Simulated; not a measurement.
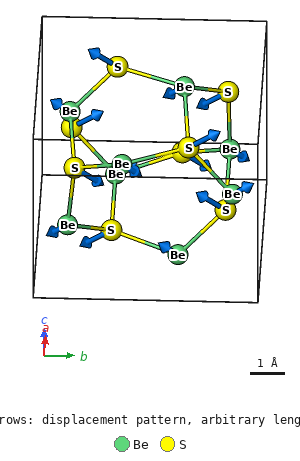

The lowest optical mode of crystalline BeS (a generated structure), space group I4cm (No. 108), at the zone centre. The blue arrows give the relative displacements of the atoms. Style: ball-and-stick. Shown: the conventional cell (2 times the calculation's cell), from a free direction. Lengths and directions refer to the drawn axes.

Level of theory: DFT PBE, scalar-relativistic, plane waves, PAW. (plane-wave cutoff 420 eV; k-point mesh 6 × 6 × 6; occupations fixed; no spin polarisation)

Frequencies are those without the non-analytic (LO–TO) term.

Q: Is the structure stable against all modes at this point?

A: Yes: this softest mode has a real frequency, and so have all others here. That speaks for this wave vector alone: the rest of the zone isn't judged here. This is the B₁ mode at 4.76 THz, the lowest optical level, Raman-active by symmetry. Atoms of one kind move against one another, with no net shift of any sublattice; it mainly bends the Be–S bonds; the kinetic energy is shared as S 91 %, Be 9 %.

Cost: the PBE phonon run behind this needed 18 min (wall time) on one thread of Arm Neoverse V1, with a peak memory of 1.6 GiB. The command was `dft run input.yaml --threads 1 --pin off --max-ram 2560MiB --backend cpu --events-out ev --progress --plain --runs-dir out`. The host was shared with other jobs. The program was a development build.
